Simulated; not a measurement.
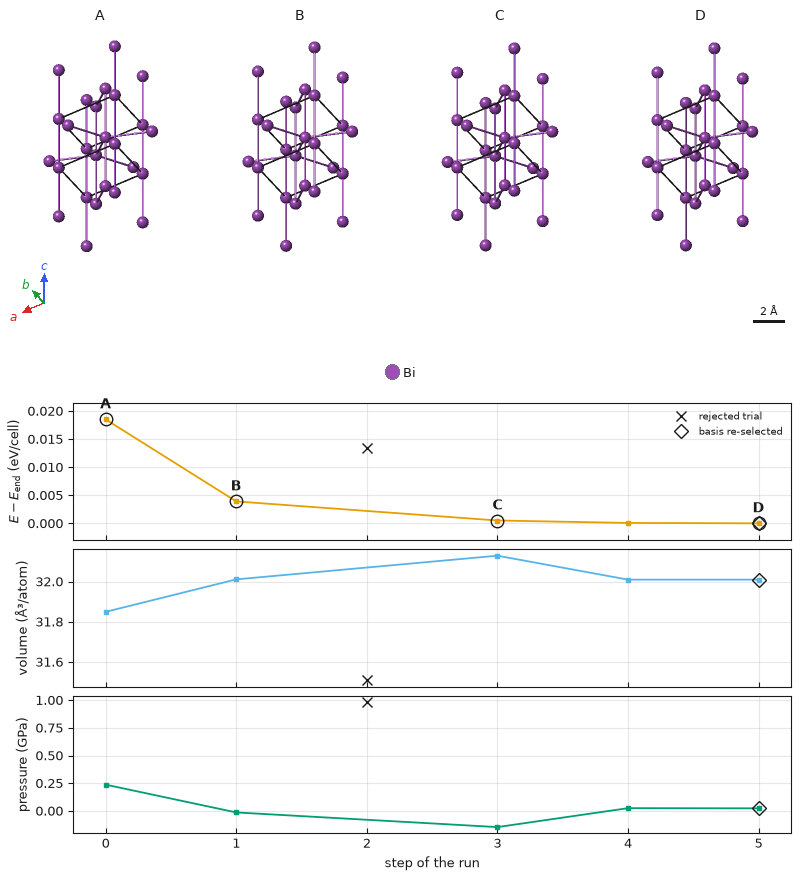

Frames of a relaxation of solid Bi (a generated structure, set up in P6/mmm), marked on the history of the run. The picture is a ball-and-stick view of the cell of the calculation, seen from a free direction.

Phase: omega (AlB2-type).

Method: DFT, PBE, plane waves (420 eV) with PAW, scalar-relativistic. (plane-wave cutoff 420 eV; k-point mesh 7 × 7 × 9; occupations fermi dirac; smearing width 0.1 eV; no spin polarisation; cell and atoms relaxed; force threshold 0.01 eV/Å; at most 60 steps)

Question: What happens along the run?

Answer: After 3 accepted moves (5 points after the start) the energy has fallen by 18.5 meV per cell of the calculation. All forces vanish by symmetry, so only the cell relaxes. The pressure goes from 0.24 to 0.02 GPa. The line search rejected the trial step at point 2 of the run, counted from 0. The SCF was repeated once at an unchanged geometry on a basis and grid sized afresh for the cell, which shifted the energy by 0.1 meV per cell of the calculation at most. The atoms keep their places relative to the cell (all moves are under 0.005 Å). Cell: a = b 5.646 → 5.732 Å (+1.5 %), c 3.461 → 3.375 Å (−2.5 %). Volume +0.5 %. Some distances before and after: Bi–Bi 3.461 → 3.375 Å, Bi–Bi 3.260 → 3.310 Å. The space group stays P6/mmm (No. 191). Cost: 42 s on 1 thread of Intel(R) Xeon(R) Platinum 8259CL CPU @ 2.50GHz (Skylake/Cascade Lake), on a shared host, peak memory 0.58 GiB. Energy changes below include the shifts from bases selected anew. From step 0 to 1: volume +0.5 %, energy −14.6 meV per cell of the calculation. From step 1 to 3: volume +0.4 %, energy −3.4 meV per cell of the calculation. From step 3 to 5: volume −0.4 %, energy −0.5 meV per cell of the calculation.
